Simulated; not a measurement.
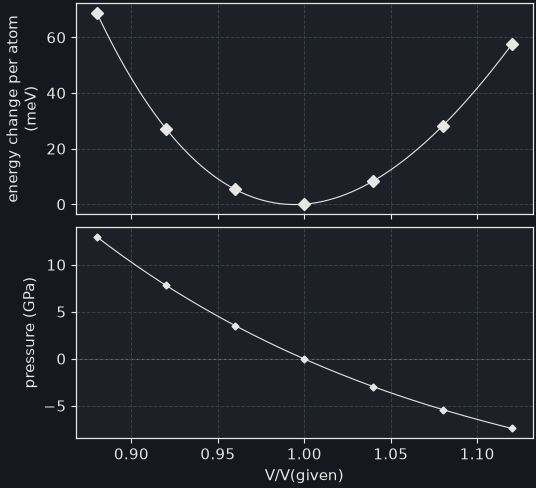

The plot gives the computed energy change per atom and pressure against V/V(given) for V, space group Fd-3m (No. 227).

Starting cell:
```
V
1.0
     0.00000    2.55090    2.55090
     2.55090    0.00000    2.55090
     2.55090    2.55090    0.00000
V
2
Direct
  0.12500 0.12500 0.12500
  0.87500 0.87500 0.87500
```

How it was computed, with an electronic-structure code: plane-wave DFT, scalar-relativistic PAW made under PBE with cores redone for the functional, no dispersion; the given relaxed cell is scaled uniformly, energy at zero smearing counts from the unscaled cell, pressure at the given Fermi-Dirac smearing is positive in compression. Level: LDA, no spin polarisation.

wave cutoff 420 eV; smearing width 0.1 eV; k mesh 17×17×17.

V(given) is 16.60 Å³/atom; the printed pressures vanish at a volume slightly off the minimum of the energy fit, as a finite basis (Pulay stress) and smearing make them.

Q: How stiff is the solid, and where is its volume at rest?

A: A third-order Birch–Murnaghan fit gives V0 = 16.51 Å³/atom, B0 = 84 GPa and B′ = 3.6.

Q: What does the pressure do across the range?

A: It falls from 12.96 GPa at V/V(given) 0.88 to −7.42 GPa at 1.12, and changes sign near 1.00.

Time and hardware: 7 timed runs behind this (inputs of 2 atoms) took 1.7 to 2.5 s of wall time each (median 2 s), on 2 threads (processor not recorded). The program was a development build.
